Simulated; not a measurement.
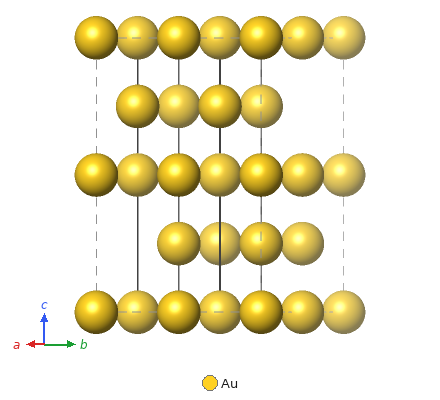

The structure, seen along [210]; the drawing may span several cells.

Given this structure, the geometry relaxed with the program, DFT, PBEsol, plane waves (420 eV) with PAW, scalar-relativistic; the starting structure was generated, so it need not be a known form of this composition, written in its standard cell:

```
Au
1.0
     2.86830    0.00000    0.00000
    -1.43415    2.48402    0.00000
     0.00000    0.00000    9.55381
Au
4
Direct
  0.00000 0.00000 0.00000
  0.00000 0.00000 0.50000
  0.33333 0.66667 0.25000
  0.66667 0.33333 0.75000
```

Q: Predict the [210] zone-axis pattern (120 kV, kinematic, B = 1 Å²).

A: The spots form a rectangular net whose two shortest vectors correspond to d = 2.39 Å and 1.43 Å, 90.0° apart. They are 0 0 4 and 1 -2 0. The pattern has symmetry 2mm. A glide plane extinguishes reflections such as 1 -2 -1, 1 -2 1, 1 -2 -3; a screw axis and a glide plane both extinguish reflections such as 0 0 1, 0 0 3, 0 0 5; reflections such as 0 0 2, 0 0 6, 1 -2 -2 are allowed by the space group alone, but for these atoms absent or too weak to see.

Strongest reflections with d > 0.80 Å, one of each family (|F|² from tabulated Gaussian fits of the electron scattering factors, times a small damping for the curvature of the Ewald sphere):

```tsv
hkl	d (Å)	I (strongest = 100)
0 0 4	2.388	100
1 -2 0	1.434	38
1 -2 4	1.230	25
0 0 8	1.194	23
1 -2 8	0.918	10
```

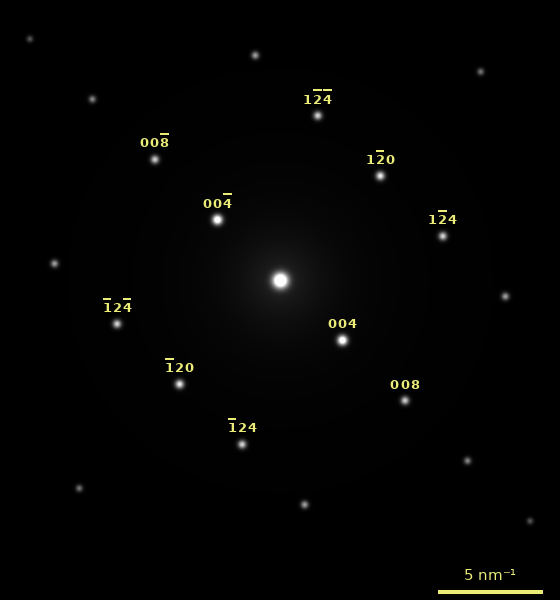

Calculated pattern, seen from the source side with [210] pointing towards the source.

Run time: the PBEsol relaxation behind this (4 atoms in its input) took 18 s of wall time on 2 threads of Intel Xeon Platinum 8259CL (Skylake/Cascade Lake). The command was `dft run input.yaml --threads 2 --pin off --max-ram 5120MiB --backend cpu --events-out ev --progress --plain --runs-dir out`. The host was shared, and the program was a development build.
